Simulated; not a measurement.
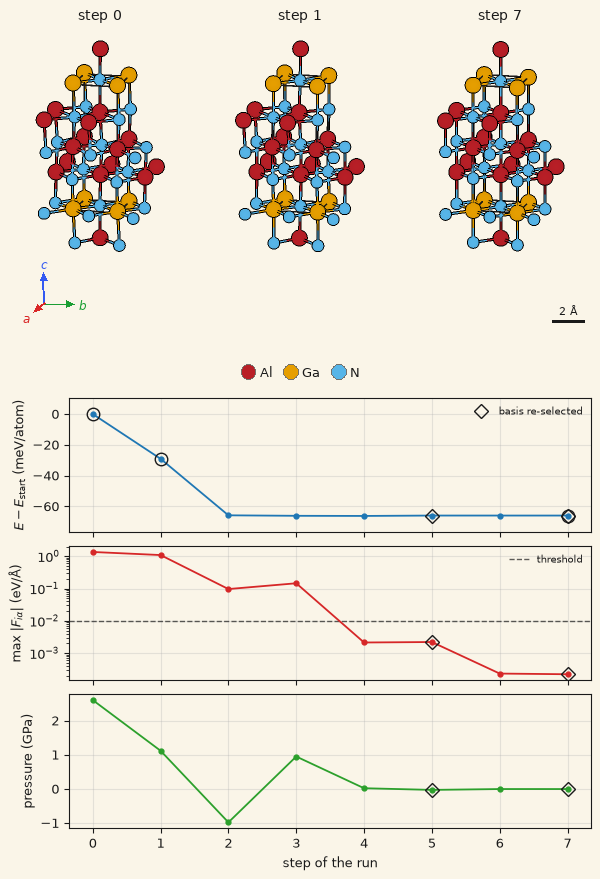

Frames of a relaxation of solid Al3GaN4 (built on the Ca3CdO4-123 type type), marked on the history of the run. Style: ball-and-stick. Shown: the cell of the calculation, slightly off an axis.

Case: shaken.

Theory: DFT, PBEsol, plane waves, PAW. (plane-wave cutoff 420 eV; k-point mesh 6 × 6 × 2; occupations fermi dirac; smearing width 0.05 eV; no spin polarisation; cell and atoms relaxed; force threshold 0.01 eV/Å; at most 120 steps)

Describe the path.

An N atom moves most relative to the cell: 0.13 Å roughly along [−3 1 1]. Largest moves by element: N 0.13 Å, Al 0.10 Å, Ga 0.09 Å. Cell: a 2.885 → 2.893 Å (+0.3 %), b 2.913 → 2.893 Å (−0.7 %), c 8.239 → 8.194 Å (−0.5 %), β 89.7° → 90.0°, γ 90.7° → 90.0°. Volume −0.9 %. Near-neighbour distances that change, for instance: Al–N 2.216 → 2.046 Å, Al–N 1.892 → 2.046 Å, Ga–N 1.942 → 2.093 Å, Al–N 2.192 → 2.046 Å. Among the angles between lasting bonds that change: Al–N–Al 99.1° → 90.0°, Al–N–Al 171.0° → 180.0°, N–Al–N 98.8° → 90.0°. The space group (tolerance 0.01 Å) goes from P1 (No. 1) to P4/mmm (No. 123). Over 5 accepted moves (7 points after the start) the energy falls by 66.0 meV per atom. Largest force component: 1.4 eV/Å at the start, 0.00022 eV/Å at the end. Pressure: 2.60 GPa at the start and 0.00 GPa at the end. The SCF was repeated twice at an unchanged geometry on a basis and grid sized afresh for the cell, which shifted the energy by 0.3 meV per atom at most. From step 0 to 1: an N atom moves most (0.07 Å), volume −0.1 %, energy −29.1 meV per atom. From step 1 to 7: Al and N atoms move most (0.09 Å), volume −0.8 %, energy −36.9 meV per atom.

```json
{"step": "0", "E − E(0), meV/atom": "0.00", "largest force component, eV/Å": "1.3545", "pressure, GPa": "2.60", "volume, Å³/atom": "8.654", "note": ""}
{"step": "1", "E − E(0), meV/atom": "-29.09", "largest force component, eV/Å": "1.0876", "pressure, GPa": "1.12", "volume, Å³/atom": "8.642", "note": ""}
{"step": "2", "E − E(0), meV/atom": "-65.81", "largest force component, eV/Å": "0.0964", "pressure, GPa": "-0.98", "volume, Å³/atom": "8.609", "note": ""}
{"step": "3", "E − E(0), meV/atom": "-66.13", "largest force component, eV/Å": "0.1455", "pressure, GPa": "0.95", "volume, Å³/atom": "8.543", "note": ""}
{"step": "4", "E − E(0), meV/atom": "-66.22", "largest force component, eV/Å": "0.0021", "pressure, GPa": "0.02", "volume, Å³/atom": "8.574", "note": ""}
{"step": "5", "E − E(0), meV/atom": "-65.96", "largest force component, eV/Å": "0.0022", "pressure, GPa": "-0.03", "volume, Å³/atom": "8.574", "note": "same geometry, new basis"}
{"step": "6", "E − E(0), meV/atom": "-65.96", "largest force component, eV/Å": "0.0002", "pressure, GPa": "0.00", "volume, Å³/atom": "8.573", "note": ""}
{"step": "7", "E − E(0), meV/atom": "-65.97", "largest force component, eV/Å": "0.0002", "pressure, GPa": "0.00", "volume, Å³/atom": "8.573", "note": "same geometry, new basis"}
```

The PBEsol relaxation behind this (8 atoms in its input) needed 14 s of wall time on 4 threads of Arm Neoverse V2, with a peak memory of 0.38 GiB. Launch command: `dft run input.yaml --threads 4 --pin off --max-ram 4608MiB --backend cpu --events-out ev --progress --plain --runs-dir out`. The host was shared with other jobs. The program was a development build.
